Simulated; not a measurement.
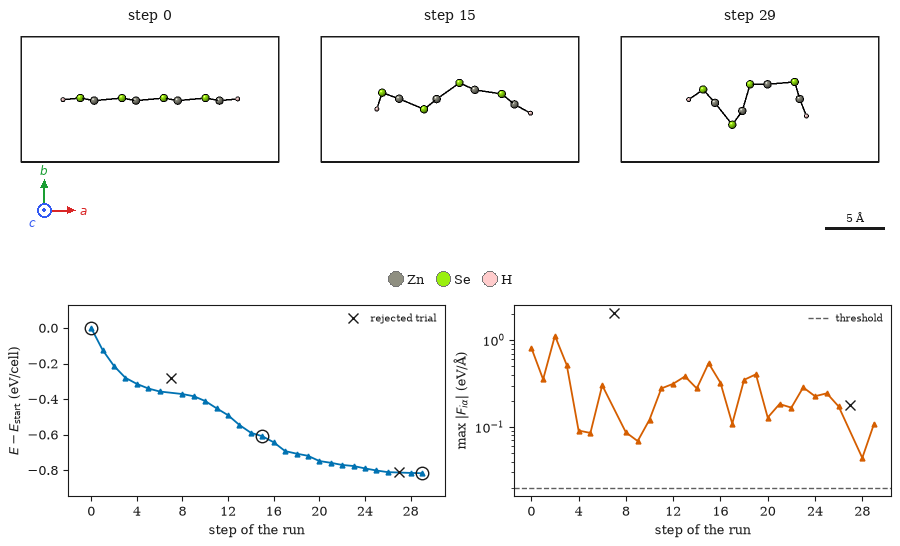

Frames of a relaxation of a wire of composition Zn₂HSe₂, marked on the history of the run. A ball-and-stick model of the 2 repeat of the cell, with the vacuum cut short, seen along the c axis.

Case: zigzag ribbon, 4 formula units a period, edges capped with H, edge spins parallel.

All numbers below come from DFT PBE, scalar-relativistic, plane waves, PAW. (plane-wave cutoff 420 eV; k-point mesh 1 × 1 × 13; occupations gaussian; smearing width 0.05 eV; collinear spin; cell relaxed at fixed a, b, alpha, beta, gamma; force threshold 0.02 eV/Å; at most 45 steps)

### What happens along the run?

The run was cut off at its time limit before the relaxation converged, so the last structure is only a point on the way. The energy falls by 0.817 eV per cell of the calculation in 27 accepted moves (29 points after the start). Largest force component: 0.82 eV/Å at the start, 0.11 eV/Å at the end. The line search rejected the trial steps at points 7, 27 of the run, counted from 0. The atom that moves furthest relative to the centre of the atoms is an H atom (3.02 Å). Largest moves by element: H 3.02 Å, Se 2.43 Å, Zn 1.77 Å. Along the periodic axis the drawn cell goes c 8.178 → 7.859 Å (−3.9 %). Near-neighbour distances that change, for instance: Se–Zn 2.371 → 2.478 Å, Se–Zn 2.371 → 2.439 Å, Se–Zn 2.371 → 2.312 Å, H–Se 1.470 → 1.492 Å. Among the angles between lasting bonds that change: Zn–Se–Zn 119.2° → 80.7°, Zn–Se–H 119.2° → 94.3°, Zn–Se–Zn 119.2° → 97.0°. The program noted that the starting moments weren't kept. The run took 19 min on 4 threads of AMD EPYC 7R43 64-Core Processor (Zen 3) (shared host), peak memory 2.3 GiB. From step 0 to 15: an H atom moves most (1.42 Å), energy −0.609 eV per cell of the calculation. From step 15 to 29: an H atom moves most (2.06 Å), energy −0.208 eV per cell of the calculation.

```csv
step,"E − E(0), meV/atom","largest force component, eV/Å",note
0,0.00,0.8177,
1,-12.35,0.3535,
2,-21.37,1.1220,
3,-28.00,0.5162,
4,-31.43,0.0911,
5,-34.00,0.0855,
6,-35.71,0.3018,
7,-28.06,2.0255,rejected
8,-37.15,0.0868,
9,-38.38,0.0689,
10,-41.09,0.1216,
11,-45.18,0.2777,
12,-49.05,0.3142,
13,-54.56,0.3823,
14,-58.92,0.2777,
15,-60.88,0.5422,
16,-64.27,0.3231,
17,-69.22,0.1093,
18,-70.66,0.3487,
19,-71.85,0.4042,
20,-74.81,0.1285,
21,-75.79,0.1839,
22,-77.01,0.1671,
23,-77.61,0.2857,
24,-78.96,0.2262,
25,-80.12,0.2442,
26,-81.06,0.1723,
27,-80.95,0.1800,rejected
28,-81.50,0.0441,
29,-81.67,0.1095,
```
